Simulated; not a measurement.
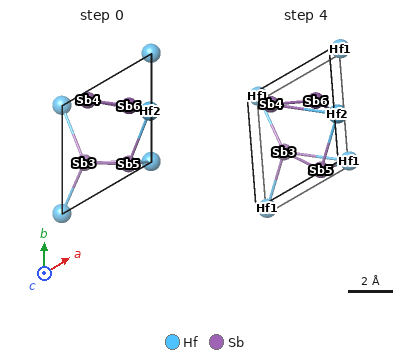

The structure of solid HfSb2 (built on the fluorite_225 type) (coarse preliminary run) before (left) and after (right) a relaxation, at one scale.

A ball-and-stick model of the cell of the calculation, reduced to other axes, seen along the c axis. Lengths and directions refer to the drawn axes.

Theory: DFT PBE, scalar-relativistic, plane waves, PAW. Settings: plane-wave cutoff 420 eV; k-point mesh 6 × 6 × 6; occupations gaussian; smearing width 0.1 eV; no spin polarisation; cell and atoms relaxed; force threshold 0.015 eV/Å; at most 120 steps.

Q: Describe what moved and what it gained.

A: The run was cut off at its time limit before it had confirmed the relaxation, so the last structure need not be the relaxed one. Sb4 moves most relative to the cell: 0.50 Å roughly along [−1 −1 0]. By element the largest moves are Sb 0.50 Å, Hf 0.25 Å. The drawn cell changes as follows: a 4.915 → 4.482 Å (−8.8 %), b 4.958 → 5.155 Å (+4.0 %), c 8.544 → 8.237 Å (−3.6 %), α 89.8° → 86.6°, β 74.3° → 77.6°, γ 60.9° → 64.9°; the volume changes by −2.8 %. Some distances before and after: Sb4–Sb5 3.947 → 3.206 Å, Sb4–Sb6 3.652 → 2.950 Å, Hf2–Sb4 3.521 → 3.105 Å, Hf1–Sb5 2.681 → 3.061 Å. Among the angles between lasting bonds that change: Hf2–Sb5–Sb3 127.1° → 104.7°, Hf1–Sb4–Sb5 141.5° → 119.5°, Hf1–Sb4–Hf2 102.5° → 122.7°. The space group stays P1 (No. 1). After 4 geometry steps the energy has fallen by 0.954 eV per cell of the calculation. Largest force component: 1.4 eV/Å at the start, 0.3 eV/Å at the end. Pressure: 1.41 GPa at the start and −0.31 GPa at the end.

Cost: the PBE cell relaxation behind this (6 atoms in its input) was stopped at its time limit after 18 min of wall time on one thread of Arm Neoverse V1, with a peak memory of 1.1 GiB. Command: `dft run input.yaml --threads 1 --pin off --max-ram 2560MiB --backend cpu --events-out ev --progress --plain --runs-dir out`. The host was shared with other jobs. The program was a development build.
